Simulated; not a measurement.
## Electronic structure of SiC7 in real space

The calculation's input:

```
crystal:
  lattice:
    - [-3.815364, -3.815352, 3.3e-05]
    - [-1.1e-05, 3.815331, 3.815336]
    - [-3.778027, 3.778048, -3.778043]
  atoms:
    - { symbol: C, position: [0.5165471796, 0.0317536343, 0.0057567923] }
    - { symbol: C, position: [0.0087563423, 0.0064696078, 0.9979375055] }
    - { symbol: C, position: [0.8425072303, 0.1885728755, 0.6874154576] }
    - { symbol: C, position: [0.3316499153, 0.159242035, 0.6646045031] }
    - { symbol: C, position: [0.6799998288, 0.3254883722, 0.3540820287] }
    - { symbol: C, position: [0.1362431156, 0.3188560222, 0.3390890849] }
    - { symbol: C, position: [0.5186588248, 0.4822080125, 0.9726639497] }
    - { symbol: C, position: [0.979421965, 0.4879967161, 0.0207480246] }
    - { symbol: C, position: [0.8491387585, 0.6514476652, 0.6724218188] }
    - { symbol: C, position: [0.2974843501, 0.6493375158, 0.6393301526] }
    - { symbol: C, position: [0.6857851535, 0.8705117355, 0.3059974972] }
    - { symbol: C, position: [0.16152842, 0.8363494446, 0.3312719871] }
    - { symbol: C, position: [0.340216941, 0.1659435698, 0.9060633493] }
    - { symbol: C, position: [0.8385589396, 0.1794887384, 0.9269698012] }
    - { symbol: C, position: [0.6748617887, 0.3294347712, 0.5936349378] }
    - { symbol: C, position: [0.1501741102, 0.3252449903, 0.5823468269] }
    - { symbol: C, position: [0.9885057425, 0.493133662, 0.260301788] }
    - { symbol: C, position: [0.8427473873, 0.6589916918, 0.9156784809] }
    - { symbol: C, position: [0.1596583441, 0.8277781016, 0.5727318411] }
    - { symbol: C, position: [0.5090009822, 0.017820306, 0.2490136208] }
    - { symbol: C, position: [0.0020490864, 0.0083349935, 0.2393977537] }
    - { symbol: Si, position: [0.4998289877, 0.4985978512, 0.2464362389] }
    - { symbol: Si, position: [0.3327017431, 0.6681659628, 0.913101873] }
    - { symbol: Si, position: [0.6693958656, 0.8352942089, 0.5797685419] }
basis:
  ecutwfc: 420
kpoints:
  mp_grid: { grid: [5, 5, 4] }
hamiltonian:
  xc: pbe
scf:
  occupations: { method: gaussian, width: 0.02 }
  n_extra_bands: 12
output:
  forces: true
  stress: true
  eigenvalues: true
  populations: true
  dos:
    method: { smearing: { sigma: 0.1, scheme: gaussian } }
    projected: true
    de: 0.02
  write_density: true
  write_potential: true
  elf: true
  volumetric_format: npy
```

Launched as:

```sh
dft run input.yaml --threads 4 --pin off --max-ram 9216MiB --backend cpu --events-out ev --progress --plain --runs-dir out
```

Below, planes, directions and counts refer to the conventional cell (a = 5.40 Å, b = 5.40 Å, c = 6.54 Å, α = 90.00°, β = 90.00°, γ = 120.00°).

Space group P3₁ (the run itself found P1); a generated structure, not necessarily the stable one.

The calculation used DFT PBE, scalar-relativistic, plane waves, PAW.

In a PAW calculation such maps are meaningful between the atoms, not at the nuclei.

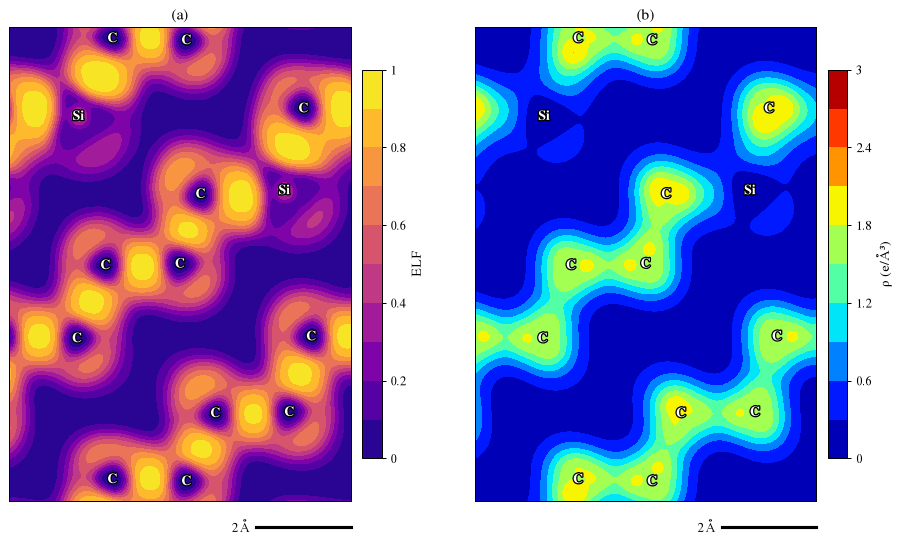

Figure 1. (a) electron localisation function; (b) valence electron density on the (110) plane of the conventional cell.

**Describe what can be read from this map.**

The section cuts through C and Si sites.
C–C (1.57 Å): ρ at the midpoint is about 1.5 e/Å³; the ELF peaks at about 0.95 between the atoms (localised, covalent bonding).
Si–C (1.78 Å): ρ at the midpoint is about 1.1 e/Å³; the ELF peaks at about 0.95 between the atoms, as expected for localised, covalent bonding.

C–C (1.67 Å): the density is about 1.3 e/Å³ at the midpoint; the ELF peaks at about 0.95 between the atoms (localised, covalent bonding).
Between the atoms the lowest density in this plane is 0.07 e/Å³.

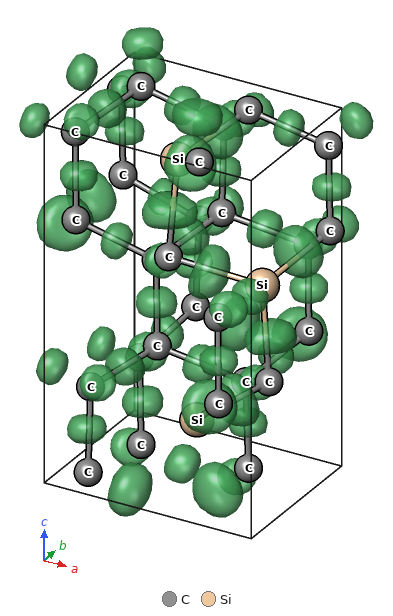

Figure 2. Isosurface of the ELF at 0.85 (green), seen slightly off an axis. Only the valence region is drawn (cores and ρ < 0.01 e/Å³ removed). Sticks mark near contacts.

**Describe the localisation domains.**

At this value the surface marks out 36 regions between bonded C–C atoms (shared pairs) and twelve regions between bonded C–Si atoms (shared pairs), counted in one cell of 24 atoms. Regions shared between cells count once. Profiles from the grid: C–C (1.54 Å): the ELF peaks at about 0.95 between the atoms, as expected for a shared electron pair.

**Does the calculation make it a metal, or give it a gap?**

It is gapped, with a Kohn–Sham gap of 2.6 eV on the k-point mesh, an upper bound to the gap of this method.

Time and hardware: the PBE single point behind this (24 atoms in its input) took 9.4 s (wall time) on 4 threads of Intel Xeon 6975P-C (Granite Rapids), with a peak memory of 0.81 GiB. The host was shared with other jobs. The program was a development build.
